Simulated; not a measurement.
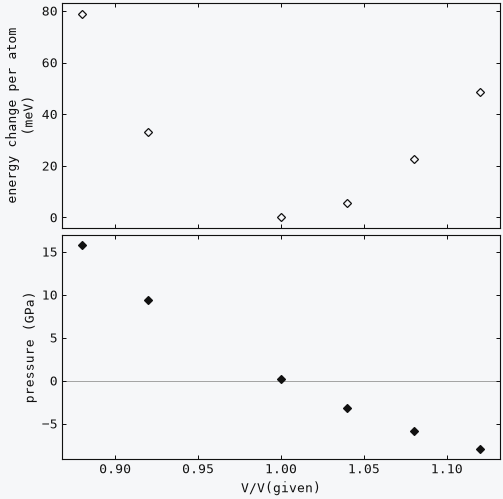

The plot gives the computed energy change per atom and pressure against V/V(given) for Si, space group Im-3m (No. 229).

Structure:
```cif
data_structure
_symmetry_space_group_name_H-M 'P 1'
_symmetry_Int_Tables_number 1
_cell_length_a 2.6787
_cell_length_b 2.6787
_cell_length_c 2.6787
_cell_angle_alpha 109.471
_cell_angle_beta 109.471
_cell_angle_gamma 109.471
_cell_volume 14.80
loop_
_atom_site_label
_atom_site_type_symbol
_atom_site_fract_x
_atom_site_fract_y
_atom_site_fract_z
_atom_site_occupancy
Si1 Si 0.00000 0.00000 0.00000 1
```

How it was computed, with an electronic-structure code: plane-wave DFT, scalar-relativistic PAW made under PBE with cores redone for the functional, no dispersion; the given relaxed cell is scaled uniformly, energy at zero smearing counts from the unscaled cell, pressure at the given Fermi-Dirac smearing is positive in compression. Level: RPBE, no spin polarisation.

```json
{"setting": "wave cutoff", "value": "420 eV"}
{"setting": "smearing width", "value": "0.1 eV"}
{"setting": "k mesh", "value": "16×16×16"}
```

V(given) is 14.80 Å³/atom.

The point at V/V(given) 0.96 is left out of the plot. What does the calculation give there?

| V/V(given) | energy change per atom (meV) | pressure (GPa) |
| --- | --- | --- |
| 0.96 | 8.07 | 4.32 |

Run times: 7 timed runs behind this (RPBE equation of state) took 0.39 to 0.56 s of wall time each (median 0.41 s), on 2 threads of AMD EPYC 9R45 (Zen 5). The hosts were shared, and the program was a development build.
